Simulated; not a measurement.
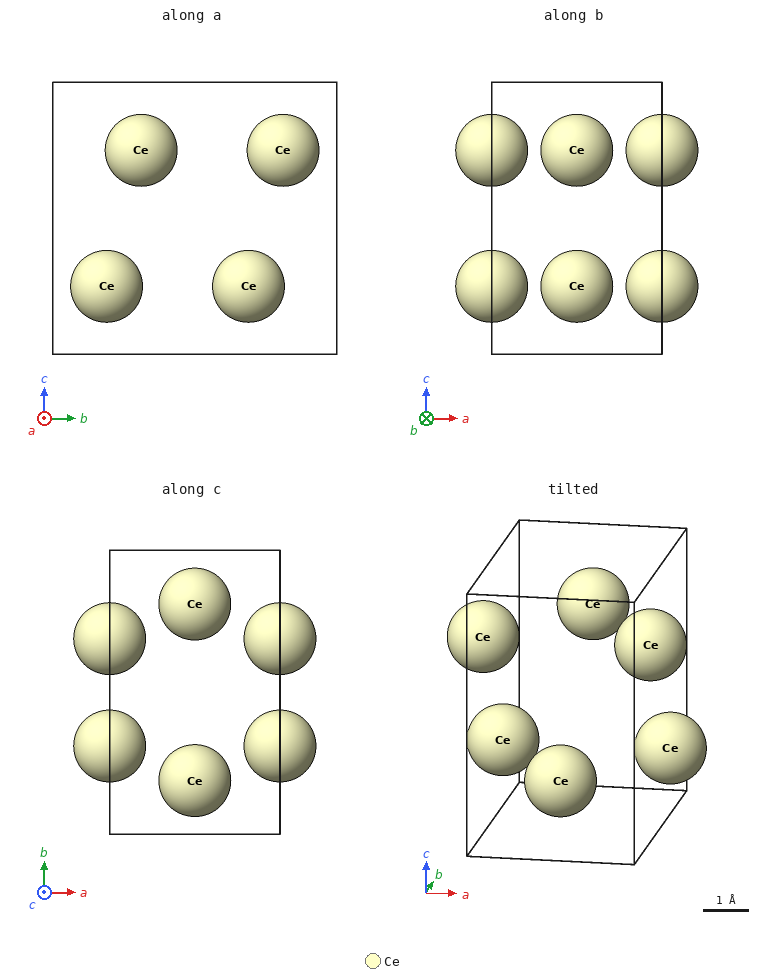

Spheres-only representation of a periodic structure, projected along the a axis, along the b axis, along the c axis and slightly off an axis. The box is the conventional unit cell; atoms on or close to its faces, edges and corners are drawn wherever they repeat.

Lattice parameters: a = 3.823 Å, b = 6.372 Å, c = 6.106 Å, α = 90.00°, β = 90.00°, γ = 90.00°. Put a along x and b in the xy plane.

> Express the structure as a POSCAR file, with free fractional coordinates to two decimals.

```
Ce
1.0
     3.823    0.000    0.000
     0.000    6.372    0.000
     0.000    0.000    6.106
Ce
4
Direct
  0.00 0.31 0.75
  0.00 0.69 0.25
  0.50 0.81 0.75
  0.50 0.19 0.25
```

It goes back to a structure type filled with this element by a generator (whether the element takes this form wasn't checked). Earlier steps of the study may have refined or changed the cell and positions. The program was used for an electronic-structure calculation on it.

The run behind this (2 atoms in its input, 2 SCF iterations) needed 4.6 s of wall time on 4 threads of Arm Neoverse V1. Command: `dft run input.yaml --threads 4 --pin off --max-ram 8192MiB --backend cpu --events-out ev --progress --plain --runs-dir out`. The host was shared, so the time is rough. The program was a development build.
